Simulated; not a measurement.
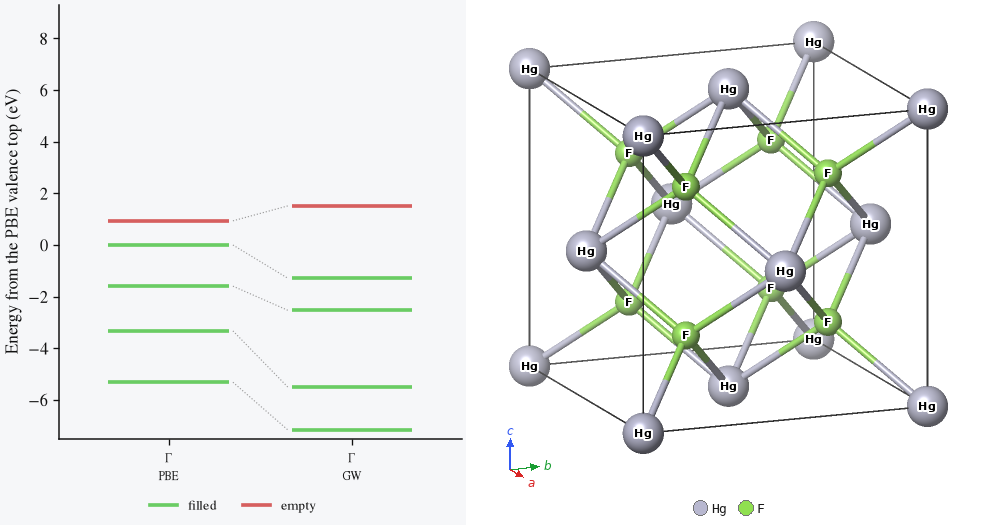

Figure made from data computed with an electronic-structure code.

Kohn-Sham (PBE) and quasiparticle levels side by side at points of the k mesh; filled and empty levels have different colours. The structure is drawn too.

Input of the run:

```
crystal:
  lattice:
    - [0.0, 2.75, 2.75]
    - [2.75, 0.0, 2.75]
    - [2.75, 2.75, 0.0]
  atoms:
    - { symbol: Hg, position: [0.0, 0.0, 0.0] }
    - { symbol: F, position: [0.25, 0.25, 0.25] }
    - { symbol: F, position: [0.75, 0.75, 0.75] }
basis:
  precision: f64
  xc_grid: 2
kpoints:
  mp_grid: { grid: [4, 4, 4], shift: [0, 0, 0] }
hamiltonian:
  xc: pbe
  dispersion: none
  pseudopotentials: { kind: all_electron, nuclear_model: gaussian }
magnetization:
  spin_polarized: false
scf:
  lower_state_search: "off"
  max_iter: 200
  occupations: { method: fixed }
  convergence: { dr2_threshold: "1e-10 eV" }
output: {}
gw:
  n_empty_bands: 268
  ecut_chi: 200
  ecutfock_ratio: 1
  qp_bands: [v11, c2]
  plasmon_pole_fit_frequency: 29.36
```

What are the Kohn-Sham and quasiparticle gaps on the mesh?

Answer. The gap on the mesh goes from 0.94 eV in PBE to 2.80 eV, an opening of 1.87 eV before rounding.

How is the correction shared between the two band edges?

Answer. The valence top moves by −1.29 eV and the conduction bottom by +0.58 eV.

These values hold for 268 empty bands and a screening cutoff of 200 eV on this mesh, not for the basis limit. Spin-orbit coupling is left out, which matters for Hg.
